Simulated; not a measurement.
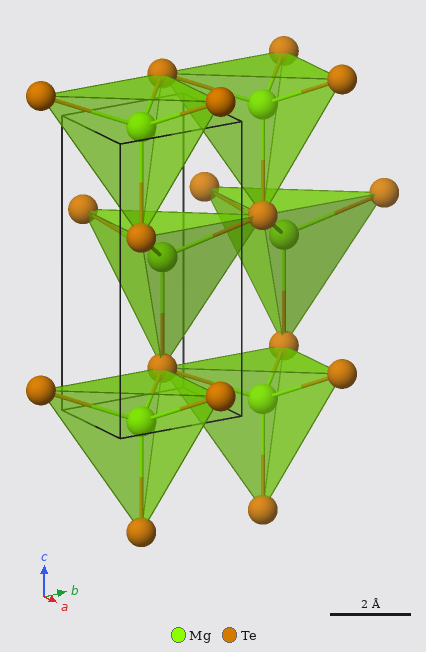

The starting point is crystalline MgTe (built on the wurtzite type). A polyhedral model of the cell of the calculation, repeated 1 × 2 × 1 with one cell outlined, seen slightly off an axis.

Computed with an electronic-structure code, DFT PBE, scalar-relativistic, plane waves, PAW. Settings: plane-wave cutoff 420 eV; k-point mesh 8 × 8 × 6; occupations gaussian; smearing width 0.05 eV; no spin polarisation.

The variant: The cell is strained by +2.1 % along [1 0 1], +0.2 % along [−1 3 1], −2.0 % roughly along [3 3 −1] (volume +0.2 %) and atoms are displaced by up to 0.11 Å (root mean square over those that move 0.07 Å) relative to the cell. No relaxation follows.

Question: What is the effect?

Answer: Among the bonded contacts that change: Mg–Te 2.819 → 2.706 to 2.933 Å. The space group (tolerance 0.01 Å) goes from P6_3mc (No. 186) to P1 (No. 1). It costs 17.8 meV per atom. The pressure goes from 0.0 to 0.1 GPa. The principal stresses (compression positive) are 1.6 GPa roughly along [3 2 −1], −0.6 GPa roughly along [2 −1 1], −0.8 GPa roughly along [1 3 2]. The largest force is 0.62 eV/Å, on a Te atom. The forces mostly point back along the displacements (cosine −0.78). The gap on the k-mesh: 2.37 eV before, 2.20 eV after.

Drawn alike, the variant:

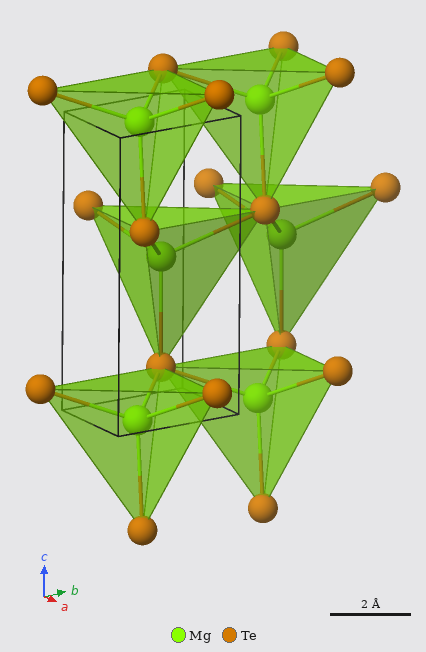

Wall time of the runs with 4 atoms in the input: PBE single point, 38 s; PBE cell relaxation, 42 s. They ran on 2 threads of Arm Neoverse V2. Launch command: `dft run input.yaml --threads 2 --pin off --max-ram 2662MiB --backend cpu --events-out ev --progress --plain --runs-dir out`. Each time covers all that its run computed. The hosts were shared, so the times are rough. The program was a development build.
